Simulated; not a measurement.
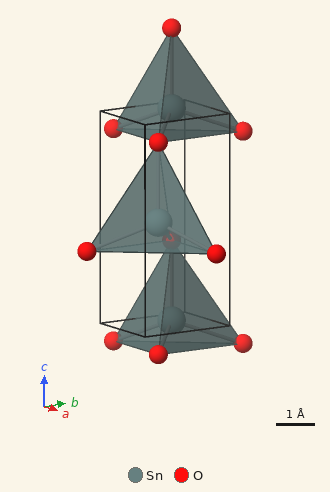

*The input geometry (polyhedral view of the cell of the calculation, set on other vectors, seen slightly off an axis; polyhedra are completed across the faces of the cell).*

## Geometry relaxation of SnO (part 1 of 3)

System: SnO (4 atoms in the cell).
Method: DFT, r2SCAN, plane waves, PAW, no spin polarisation.

The structure is a generated one, with these elements put on the sites of a known structure type; it need not be a known phase.

## What the program printed
```
Warning: the atoms were moved onto the symmetric positions of the space group found under crystal.symmetry.tolerance 3.0e-4 (fractional; no operation is sought that the atoms, as they stand in a round, miss by more than twice it, and no atom is moved by as much as it), and the run uses the moved positions. Before a round's move an operation carried an atom to 1.74e-5 Å from where it should land, the largest such distance. Atom 0 (counting from 0) moved farthest, by 2.01e-5 Å; the longest move in fractions of the cell, of whichever atom, is 0.02 of the tolerance, in 1 round. To run the atoms as typed, lower crystal.symmetry.tolerance until the operations that they miss are no longer found, or set crystal.symmetry.detect: false (a key that needs symmetry detection or time reversal refuses this as the deck is read). The positions used, in the order of the run's atom list: position: [0.3333333333333333, 0.33333333333333337, 0.0]; position: [0.6666666666666666, 0.6666666666666666, 0.5]; position: [0.3333333333333333, 0.33333333333333337, 0.3779]; position: [0.6666666666666666, 0.6666666666666666, 0.8779]; The lattice was moved too: crystal.lattice misses the space group found at crystal.symmetry.tolerance 3.0e-4 in a digit that the deck types, which is why this is a warning: making the lattice exact moves one of its numbers by a whole unit of that number's last typed decimal, or more. The operation that it misses by the most changes a squared length by the fraction 2.62e-6. The run uses the lattice that is a stretch of the typed one, with no rotation, onto the one that keeps every operation to a double's rounding (on a very oblique basis the stretch itself rounds by more); the deck's lattice vector that moved farthest moved by 2.64e-6 Å. To run the lattice as typed, set crystal.symmetry.tolerance under 2.62e-6, the least fraction by which an operation that the lattice misses changes a squared length (the same key also sets how far an atom may lie from its image, so lowering it can lose operations that the atoms keep only within it), or set crystal.symmetry.detect: false, as for the atoms. crystal.lattice made exact, in Å and degrees: [[1.7425246820513525, 3.018141282755746, 0.0], [-1.7425246820513525, 3.018141282755746, 0.0], [0.0, 0.0, 5.65635]]. Pasted over the deck's crystal.lattice, beside positions in fractional coordinates, it runs the same cell (given as lengths and angles, that cell in the form's own orientation, a rigid turn of the misfit's size from the one run here, for which a checkpoint.post_process_only pass over this run's state can be refused: where this run relaxes nothing, give such a pass this deck's own crystal.lattice, as typed; behind a relaxation, as crystal.lattice, the state's own cell, identity.cell in its checkpoint.json), and a matrix so pasted ends this notice, except on a very skew basis of the lattice, where the rounding of the pasted numbers themselves can read as a misfit: the cell is then moved again, and that move is told again. The lattice as run is in this notice's lattice.as_run_ang field (Run.prep()["deck_notices"] in Python, the deck_notice line of an events file, deck_notices of dft run --dry-run=json, or deck_notices in record.json in the deck's checkpoint.write directory).
Warning: basis.ecutwfc = 420 eV is below the records' recommended 500 eV, and the density's cutoff is lower with it unless basis.ecutrho_ratio is high enough to keep the records' density cutoff: compare with a run at a higher cutoff
Engine: dft, x86_64-unknown-linux-gnu
Pseudopotentials: kind: paw
Pseudopotential: Sn, paw, valence charge 14, recommended cutoff 500 eV (meta_gga), Sn.paw
Pseudopotential: O, paw, valence charge 6, recommended cutoff 500 eV (meta_gga), O.paw
Functional definition: r2SCAN
  parameter k0 = 0.174
  parameter k1 = 0.065
  parameter a1 = 4.9479
  exchange = r2scan_x(k0 = k0, k1 = k1, a1 = a1)
  correlation = r2scan_c
Crystal: 4 atoms, lattice volume = 59.496 Å³
Basis set: ecut = 420 eV, 1141 PW (Γ), exchange–correlation on 96×96×160 points (64 copies of the dense FFT grid, shifted against one another)
Bands: 24, of which v1, the nominal top of the filled ones, is band 20 counted from 1 (19 counted from 0)
Symmetry: 12 space group operations
Space group: P63mc (ITA 186), of the structure as read, at distance tolerance 1.2e-3 Å
k-points: 14 of 108 (time reversal used)
Non-local potential: Sn, projectors of the file, l = 0: 2, l = 1: 2, l = 2: 2, l = 3: 2
Non-local potential: O, projectors of the file, l = 0: 2, l = 1: 2, l = 2: 1
PAW form: soft (Blöchl's): semilocal exchange-correlation on the pseudo side does not see the compensation charge
PAW frozen core: Sn, regenerated for the run's functional (the file was generated under x = pbe(κ = 0.804, μ = 0.2195149727645171), c = pbe(β = 0.06672455060314922))
PAW frozen core: O, regenerated for the run's functional (the file was generated under x = pbe(κ = 0.804, μ = 0.2195149727645171), c = pbe(β = 0.06672455060314922))
PAW one-centre angular grid: Sn, 590 points (default); XC on 249 of its mesh's 2787 points in the sphere
PAW one-centre angular grid: O, 302 points (default); XC on 160 Gauss nodes
Initial density: superposition of atomic densities (neutral atoms: chi_scale 0, normalization atom), corrected by the library's trained network
Initial wavefunctions: pseudopotential atomic-orbital guess
Functional: x = r2scan, c = r2scan; τ floored in thin density (d = 2e-4 eV/Å³)
SCF iter   1: F=—  HF=-13210.249715 eV  |F-HF|=—  |Δ(HF+E_count)|=         —  Δρ=8.62e-3  dr2=2.23e-2  dr2_τ=1.23e-1  ethr=1.77e-3  ⟨swp⟩=6.1  Hψ=1512  notcnv=0
preconditioner: auto → Resta (q_TF=auto, 2.554 Å⁻¹)  ε∞=3.5  [insulator: Δε(μ)=0.352 eV  Ē_g=19.352 eV  σ=0.100 eV  W_gap=0.70  n_scr=22 (ndim 8)  ℏωp=30.4 eV  f_vac=0.000  D(μ)=0.48/eV (n_scr^D=2)  ε∞_Penn≈3.5]
SCF iter   2: F=—  HF=-13210.355607 eV  |F-HF|=—  |Δ(HF+E_count)|=   1.06e-1  Δρ=6.01e-3  dr2=1.69e-2  dr2_τ=1.15e-3  ethr=5.58e-5  ⟨swp⟩=2.0  Hψ=784  notcnv=0
SCF iter   3: F=—  HF=-13210.354813 eV  |F-HF|=—  |Δ(HF+E_count)|=   7.94e-4  Δρ=3.11e-3  dr2=3.23e-3  dr2_τ=6.85e-4  ethr=4.22e-5  ⟨swp⟩=2.0  Hψ=432  notcnv=0
SCF iter   4: F=—  HF=-13210.355321 eV  |F-HF|=—  |Δ(HF+E_count)|=   5.08e-4  Δρ=1.19e-3  dr2=8.31e-4  dr2_τ=4.36e-5  ethr=8.07e-6  ⟨swp⟩=2.3  Hψ=480  notcnv=0
SCF iter   5: F=—  HF=-13210.355339 eV  |F-HF|=—  |Δ(HF+E_count)|=   1.72e-5  Δρ=2.07e-4  dr2=3.74e-5  dr2_τ=3.26e-7  ethr=2.08e-6  ⟨swp⟩=2.0  Hψ=428  notcnv=0
SCF iter   6: F=—  HF=-13210.355379 eV  |F-HF|=—  |Δ(HF+E_count)|=   4.02e-5  Δρ=1.58e-4  dr2=1.35e-5  dr2_τ=1.04e-6  ethr=9.34e-8  ⟨swp⟩=2.2  Hψ=616  notcnv=0
SCF iter   7: F=—  HF=-13210.355378 eV  |F-HF|=—  |Δ(HF+E_count)|=   1.10e-6  Δρ=2.44e-5  dr2=3.61e-7  dr2_τ=1.44e-8  ethr=3.38e-8  ⟨swp⟩=2.0  Hψ=423  notcnv=0
SCF iter   8: F=-13210.355378 eV  HF=-13210.355378 eV  |F-HF|=3.63e-9  |Δ(HF+E_count)|=   2.05e-7  Δρ=4.16e-6  dr2=1.16e-8  dr2_τ=8.03e-10  ethr=2.50e-10  ⟨swp⟩=10.0  Hψ=2558  notcnv=0
SCF 1 converged in 8 iterations: F = -13210.355378 eV  dr2 = 1.16e-8
  greatest PAW one-centre occupation: 0.993 electrons in one spin orbital (limit 2), on the Sn atom at site 0 (counted from 0), in its partial waves of l = 2
relax step   1: F+E_penalty+E_count = -13210.35537780 eV  Δ(F+E_penalty+E_count) = +0.000e0 eV  max|allowed force component| = 3.374e-1 eV/Å  Δτ_max = 0.0000 Å  P = +36.633 GPa  Ω = 59.496 Å³  (8 SCF iters, dr2 threshold 1.00e-7 eV, accepted)
Crystal: 4 atoms, lattice volume = 67.283 Å³
Basis set: ecut = 420 eV, 1303 PW (Γ), exchange–correlation on 96×96×160 points (64 copies of the dense FFT grid, shifted against one another)
Initial density: handed on by an earlier stage of this run
Initial wavefunctions: those handed on with the density
iter 1 solved again at ethr=4.55e-5 eV; its pass at ethr=3.10e-3 eV (dr2=1.82e-2 eV) is discarded
SCF iter   1: F=—  HF=-13211.066186 eV  |F-HF|=—  |Δ(HF+E_count)|=         —  Δρ=6.38e-3  dr2=1.74e-2  dr2_τ=2.65e-1  ethr=4.55e-5  ⟨swp⟩=1.4  Hψ=2050  notcnv=0
preconditioner: auto → Resta (q_TF=auto, 2.502 Å⁻¹)  ε∞=3.4  [insulator: Δε(μ)=0.483 eV  Ē_g=18.592 eV  σ=0.100 eV  W_gap=0.81  n_scr=22 (ndim 8)  ℏωp=28.6 eV  f_vac=0.003  D(μ)=0.20/eV (n_scr^D=0)  ε∞_Penn≈3.4]
SCF iter   2: F=—  HF=-13211.616185 eV  |F-HF|=—  |Δ(HF+E_count)|=   5.50e-1  Δρ=8.68e-3  dr2=3.77e-2  dr2_τ=2.90e-3  ethr=4.34e-5  ⟨swp⟩=2.9  Hψ=722  notcnv=0
SCF iter   3: F=—  HF=-13211.618899 eV  |F-HF|=—  |Δ(HF+E_count)|=   2.71e-3  Δρ=6.82e-3  dr2=2.79e-2  dr2_τ=4.31e-3  ethr=4.34e-5  ⟨swp⟩=2.5  Hψ=666  notcnv=0
SCF iter   4: F=—  HF=-13211.615927 eV  |F-HF|=—  |Δ(HF+E_count)|=   2.97e-3  Δρ=3.91e-3  dr2=9.53e-3  dr2_τ=7.59e-4  ethr=4.34e-5  ⟨swp⟩=1.4  Hψ=409  notcnv=0
SCF iter   5: F=—  HF=-13211.614179 eV  |F-HF|=—  |Δ(HF+E_count)|=   1.75e-3  Δρ=5.74e-4  dr2=2.49e-4  dr2_τ=1.50e-5  ethr=2.38e-5  ⟨swp⟩=2.0  Hψ=405  notcnv=0
SCF iter   6: F=—  HF=-13211.614168 eV  |F-HF|=—  |Δ(HF+E_count)|=   1.15e-5  Δρ=6.14e-5  dr2=2.35e-6  dr2_τ=2.18e-7  ethr=6.21e-7  ⟨swp⟩=2.0  Hψ=442  notcnv=0
SCF iter   7: F=-13211.614167 eV  HF=-13211.614167 eV  |F-HF|=3.86e-9  |Δ(HF+E_count)|=   2.32e-7  Δρ=1.88e-5  dr2=1.71e-7  dr2_τ=1.58e-8  ethr=1.00e-9  ⟨swp⟩=11.6  Hψ=2714  notcnv=0
SCF 2 converged in 7 iterations: F = -13211.614167 eV  dr2 = 1.71e-7
  Residual-converged pass: ⟨swp⟩=1.1  Hψ=393  notcnv=0  max |occ|·‖R‖ = 7.0e-9 eV (tolerance 1.0e-8 eV)  dr2=1.71e-7  dr2_τ=1.58e-8  dr2_onsite=2.48e-8  max |Δocc| = 2.2e-11
  greatest PAW one-centre occupation: 0.992 electrons in one spin orbital (limit 2), on the Sn atom at site 1 (counted from 0), in its partial waves of l = 2
relax step   2: F+E_penalty+E_count = -13211.61416740 eV  Δ(F+E_penalty+E_count) = -1.259e0 eV  max|allowed force component| = 1.469e-1 eV/Å  Δτ_max = 0.0111 Å  P = +16.652 GPa  Ω = 67.283 Å³  energy of the carried Pulay correction = -2.015e-2 eV  (7 SCF iters, dr2 threshold 4.00e-7 eV, accepted)
[... from here on the SCF iterations and repeated set-up lines of each step are left out, up to the last step ...]
SCF 3 converged in 9 iterations: F = -13212.073639 eV  dr2 = 3.09e-7
relax step   3: F+E_penalty+E_count = -13212.07363863 eV  Δ(F+E_penalty+E_count) = -4.595e-1 eV  max|allowed force component| = 3.417e-2 eV/Å  Δτ_max = 0.0091 Å  P = +2.718 GPa  Ω = 75.498 Å³  energy of the carried Pulay correction = -3.891e-2 eV  (9 SCF iters, dr2 threshold 4.00e-7 eV, accepted)
SCF 4 converged in 6 iterations: F = -13212.087652 eV  dr2 = 3.85e-8
relax step   4: F+E_penalty+E_count = -13212.08765250 eV  Δ(F+E_penalty+E_count) = -1.401e-2 eV  max|allowed force component| = 6.416e-3 eV/Å  Δτ_max = 0.0046 Å  P = +0.255 GPa  Ω = 77.316 Å³  energy of the carried Pulay correction = -4.276e-2 eV  (6 SCF iters, dr2 threshold 4.00e-7 eV, accepted)
SCF 5 converged in 5 iterations: F = -13212.088201 eV  dr2 = 1.18e-7
relax step   5: F+E_penalty+E_count = -13212.08820063 eV  Δ(F+E_penalty+E_count) = -5.481e-4 eV  max|allowed force component| = 7.958e-3 eV/Å  Δτ_max = 0.0038 Å  P = -0.073 GPa  Ω = 77.510 Å³  energy of the carried Pulay correction = -4.316e-2 eV  (5 SCF iters, dr2 threshold 4.00e-7 eV, accepted)
SCF 6 converged in 6 iterations: F = -13212.091410 eV  dr2 = 1.67e-7
relax step   6: F+E_penalty+E_count = -13212.09140957 eV  Δ(F+E_penalty+E_count) = -3.209e-3 eV  max|allowed force component| = 1.184e-1 eV/Å  Δτ_max = 0.0261 Å  P = -1.552 GPa  Ω = 77.911 Å³  energy of the carried Pulay correction = -4.399e-2 eV  (6 SCF iters, dr2 threshold 1.80e-7 eV, accepted)
SCF 7 converged in 7 iterations: F = -13212.095526 eV  dr2 = 7.55e-8
relax step   7: F+E_penalty+E_count = -13212.09552577 eV  Δ(F+E_penalty+E_count) = -4.116e-3 eV  max|allowed force component| = 2.209e-1 eV/Å  Δτ_max = 0.0211 Å  P = -2.720 GPa  Ω = 77.654 Å³  energy of the carried Pulay correction = -4.346e-2 eV  (7 SCF iters, dr2 threshold 4.00e-7 eV, accepted)
SCF 8 converged in 7 iterations: F = -13212.119098 eV  dr2 = 1.19e-7
relax step   8: F+E_penalty+E_count = -13212.11909816 eV  Δ(F+E_penalty+E_count) = -2.357e-2 eV  max|allowed force component| = 3.397e-1 eV/Å  Δτ_max = 0.0292 Å  P = -4.357 GPa  Ω = 75.932 Å³  energy of the carried Pulay correction = -3.983e-2 eV  (7 SCF iters, dr2 threshold 4.00e-7 eV, accepted)
SCF 9 converged in 8 iterations: F = -13212.194239 eV  dr2 = 1.01e-7
relax step   9: F+E_penalty+E_count = -13212.19423872 eV  Δ(F+E_penalty+E_count) = -7.514e-2 eV  max|allowed force component| = 3.404e-1 eV/Å  Δτ_max = 0.0313 Å  P = -5.885 GPa  Ω = 71.327 Å³  energy of the carried Pulay correction = -2.967e-2 eV  (8 SCF iters, dr2 threshold 4.00e-7 eV, accepted)
SCF 10 converged in 8 iterations: F = -13212.278556 eV  dr2 = 3.35e-7
relax step  10: F+E_penalty+E_count = -13212.27855603 eV  Δ(F+E_penalty+E_count) = -8.432e-2 eV  max|allowed force component| = 8.937e-2 eV/Å  Δτ_max = 0.0031 Å  P = +0.236 GPa  Ω = 64.674 Å³  energy of the carried Pulay correction = -1.368e-2 eV  (8 SCF iters, dr2 threshold 4.00e-7 eV, accepted)
SCF 11 converged in 6 iterations: F = -13212.292208 eV  dr2 = 2.18e-7
relax step  11: F+E_penalty+E_count = -13212.29220772 eV  Δ(F+E_penalty+E_count) = -1.365e-2 eV  max|allowed force component| = 1.042e-1 eV/Å  Δτ_max = 0.0038 Å  P = +1.083 GPa  Ω = 65.595 Å³  energy of the carried Pulay correction = -1.599e-2 eV  (6 SCF iters, dr2 threshold 4.00e-7 eV, accepted)
SCF 12 converged in 6 iterations: F = -13212.294380 eV  dr2 = 1.56e-7
relax step  12: F+E_penalty+E_count = -13212.29438007 eV  Δ(F+E_penalty+E_count) = -2.172e-3 eV  max|allowed force component| = 3.574e-2 eV/Å  Δτ_max = 0.0049 Å  P = +0.107 GPa  Ω = 65.883 Å³  energy of the carried Pulay correction = -1.671e-2 eV  (6 SCF iters, dr2 threshold 4.00e-7 eV, accepted)
SCF 13 converged in 6 iterations: F = -13212.294845 eV  dr2 = 1.35e-8
relax step  13: F+E_penalty+E_count = -13212.29484518 eV  Δ(F+E_penalty+E_count) = -4.651e-4 eV  max|allowed force component| = 1.091e-2 eV/Å  Δτ_max = 0.0036 Å  P = -0.118 GPa  Ω = 65.863 Å³  energy of the carried Pulay correction = -1.666e-2 eV  (6 SCF iters, dr2 threshold 7.98e-8 eV, accepted)
SCF 14 converged in 6 iterations: F = -13212.295579 eV  dr2 = 1.14e-8
relax step  14: F+E_penalty+E_count = -13212.29557937 eV  Δ(F+E_penalty+E_count) = -7.342e-4 eV  max|allowed force component| = 7.001e-3 eV/Å  Δτ_max = 0.0028 Å  P = -0.012 GPa  Ω = 65.647 Å³  energy of the carried Pulay correction = -1.612e-2 eV  (6 SCF iters, dr2 threshold 9.72e-8 eV, accepted)
SCF 15 converged in 9 iterations: F = -13212.532817 eV  dr2 = 4.29e-12
relax step  15: F+E_penalty+E_count = -13212.53281706 eV  Δ(F+E_penalty+E_count) = -2.372e-1 eV  max|allowed force component| = 1.042e-1 eV/Å  Δτ_max = 0.0000 Å  P = +3.577 GPa  Ω = 65.647 Å³  stress off target by 9.63e0 GPa  SCF on the basis re-selected at this cell (its energy is not comparable with the rows above)  (9 SCF iters)
SCF 16 converged in 7 iterations: F = -13212.679398 eV  dr2 = 2.61e-7
relax step  16: F+E_penalty+E_count = -13212.67939798 eV  Δ(F+E_penalty+E_count) = -1.466e-1 eV  max|allowed force component| = 5.112e-2 eV/Å  Δτ_max = 0.0593 Å  P = +3.664 GPa  Ω = 69.209 Å³  energy of the carried Pulay correction = -1.026e-2 eV  (7 SCF iters, dr2 threshold 4.00e-7 eV, accepted)
SCF 17 converged in 8 iterations: F = -13212.805015 eV  dr2 = 1.88e-8
relax step  17: F+E_penalty+E_count = -13212.80501522 eV  Δ(F+E_penalty+E_count) = -1.256e-1 eV  max|allowed force component| = 1.778e-1 eV/Å  Δτ_max = 0.0490 Å  P = +3.536 GPa  Ω = 72.907 Å³  energy of the carried Pulay correction = -2.607e-2 eV  (8 SCF iters, dr2 threshold 4.00e-7 eV, accepted)
SCF 18 converged in 6 iterations: F = -13212.887837 eV  dr2 = 1.05e-7
relax step  18: F+E_penalty+E_count = -13212.88783742 eV  Δ(F+E_penalty+E_count) = -8.282e-2 eV  max|allowed force component| = 1.505e-1 eV/Å  Δτ_max = 0.0003 Å  P = +0.527 GPa  Ω = 75.102 Å³  energy of the carried Pulay correction = -3.748e-2 eV  (6 SCF iters, dr2 threshold 4.00e-7 eV, accepted)
SCF 19 converged in 7 iterations: F = -13212.909624 eV  dr2 = 4.16e-8
relax step  19: F+E_penalty+E_count = -13212.90962410 eV  Δ(F+E_penalty+E_count) = -2.179e-2 eV  max|allowed force component| = 3.231e-1 eV/Å  Δτ_max = 0.0350 Å  P = +1.410 GPa  Ω = 77.315 Å³  energy of the carried Pulay correction = -4.848e-2 eV  (7 SCF iters, dr2 threshold 4.00e-7 eV, accepted)
SCF 20 converged in 6 iterations: F = -13212.923251 eV  dr2 = 8.46e-8
relax step  20: F+E_penalty+E_count = -13212.92325099 eV  Δ(F+E_penalty+E_count) = -1.363e-2 eV  max|allowed force component| = 4.135e-2 eV/Å  Δτ_max = 0.0142 Å  P = -0.042 GPa  Ω = 77.156 Å³  energy of the carried Pulay correction = -4.784e-2 eV  (6 SCF iters, dr2 threshold 4.00e-7 eV, accepted)
SCF 21 converged in 5 iterations: F = -13212.924594 eV  dr2 = 1.37e-7
relax step  21: F+E_penalty+E_count = -13212.92459432 eV  Δ(F+E_penalty+E_count) = -1.343e-3 eV  max|allowed force component| = 1.657e-3 eV/Å  Δτ_max = 0.0015 Å  P = +0.017 GPa  Ω = 77.276 Å³  energy of the carried Pulay correction = -4.837e-2 eV  (5 SCF iters, dr2 threshold 4.00e-7 eV, accepted)
SCF 22 converged in 8 iterations: F = -13213.046961 eV  dr2 = 8.53e-12
relax step  22: F+E_penalty+E_count = -13213.04696108 eV  Δ(F+E_penalty+E_count) = -1.224e-1 eV  max|allowed force component| = 1.558e-2 eV/Å  Δτ_max = 0.0000 Å  P = +1.363 GPa  Ω = 77.276 Å³  stress off target by 3.46e0 GPa  SCF on the basis re-selected at this cell (its energy is not comparable with the rows above)  (8 SCF iters)
SCF 23 converged in 7 iterations: F = -13213.085539 eV  dr2 = 6.49e-8
relax step  23: F+E_penalty+E_count = -13213.08553871 eV  Δ(F+E_penalty+E_count) = -3.858e-2 eV  max|allowed force component| = 3.314e-2 eV/Å  Δτ_max = 0.0125 Å  P = +0.682 GPa  Ω = 79.711 Å³  energy of the carried Pulay correction = -5.465e-3 eV  (7 SCF iters, dr2 threshold 4.00e-7 eV, accepted)
SCF 24 converged in 6 iterations: F = -13213.098548 eV  dr2 = 3.43e-7
relax step  24: F+E_penalty+E_count = -13213.09854775 eV  Δ(F+E_penalty+E_count) = -1.301e-2 eV  max|allowed force component| = 5.472e-2 eV/Å  Δτ_max = 0.0154 Å  P = +0.472 GPa  Ω = 82.291 Å³  energy of the carried Pulay correction = -1.277e-2 eV  (6 SCF iters, dr2 threshold 4.00e-7 eV, accepted)
SCF 25 converged in 6 iterations: F = -13213.096417 eV  dr2 = 2.74e-7
relax step  25: F+E_penalty+E_count = -13213.09641711 eV  Δ(F+E_penalty+E_count) = +2.131e-3 eV  max|allowed force component| = 5.597e-3 eV/Å  Δτ_max = 0.0041 Å  P = -0.046 GPa  Ω = 83.670 Å³  energy of the carried Pulay correction = -1.742e-2 eV  (6 SCF iters, dr2 threshold 4.00e-7 eV, accepted)
SCF 26 converged in 5 iterations: F = -13213.096832 eV  dr2 = 4.09e-9
relax step  26: F+E_penalty+E_count = -13213.09683175 eV  Δ(F+E_penalty+E_count) = -4.146e-4 eV  max|allowed force component| = 4.637e-4 eV/Å  Δτ_max = 0.0003 Å  P = -0.003 GPa  Ω = 83.560 Å³  energy of the carried Pulay correction = -1.703e-2 eV  (5 SCF iters, dr2 threshold 1.71e-8 eV, accepted)
SCF 27 converged in 7 iterations: F = -13213.125843 eV  dr2 = 3.63e-11
```

Timing: the run behind this (4 atoms in its input) took 3.2 min on one thread of Intel Xeon Platinum 8175M (Skylake/Cascade Lake), with a peak memory of 0.56 GiB. The host was shared with other jobs. The program was a development build.
